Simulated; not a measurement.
Input file:

```
crystal:
  lattice:
    - [3.28775062, 0.0, 0.0]
    - [0.0, 3.28775062, 0.0]
    - [0.0, 0.0, 3.28775062]
  atoms:
    - { symbol: Sn, position: [0.0, 0.0, 0.0] }
    - { symbol: O, position: [0.5, 0.5, 0.5] }
kpoints:
  mp_grid: { grid: [6, 6, 6] }
hamiltonian:
  xc: pbesol
scf:
  occupations: { method: fermi_dirac, width: 0.03 }
relax:
  f_tol: 0.01
  cell: {}
  max_steps: 120
output:
  write_density: true
  write_potential: true
  elf: true
  volumetric_format: npy
```

Launched as:

```sh
dft run input.yaml --threads 2 --pin off --max-ram 2211MiB --backend cpu --events-out ev --progress --plain --runs-dir out
```

Below, planes, directions and counts refer to the conventional cell (a = 3.08 Å, b = 3.08 Å, c = 3.08 Å, α = 90.00°, β = 90.00°, γ = 90.00°).

The fields are those of the run's last geometry, not of the input's.

Space group Pm-3m; a cell that goes back to a database of computed crystals (as listed there, or changed since), not necessarily the ambient phase; started from the CsCl-221 prototype, which need not be the ambient phase.

All numbers below come from DFT, PBEsol, plane waves, PAW.

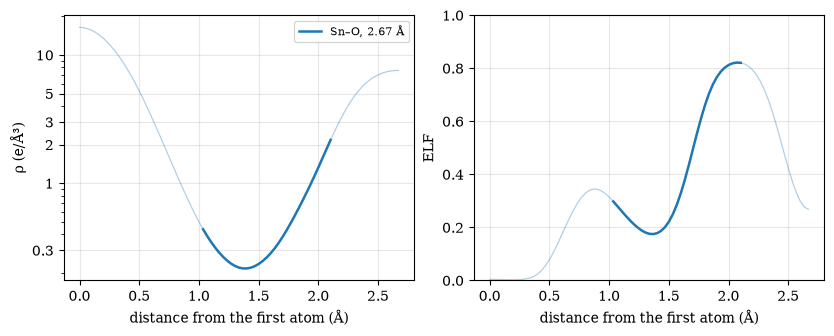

SnO. Valence electron density and electron localisation function along straight lines between neighbouring atoms. Thin, pale parts lie inside the atomic spheres.

In a PAW calculation such maps are meaningful between the atoms, not at the nuclei.

> What can be read from the curves?

Sn–O (2.67 Å): ρ is about 0.22 e/Å³ halfway; the ELF is about 0.20 at the midpoint; no shared electron pair shows on this line.

The PBEsol relaxation behind this (2 atoms in its input) took 9.8 s on 2 threads of Intel Xeon at 2.5 GHz (Skylake/Cascade Lake), with a peak memory of 0.32 GiB. The host was shared, and the program was a development build.
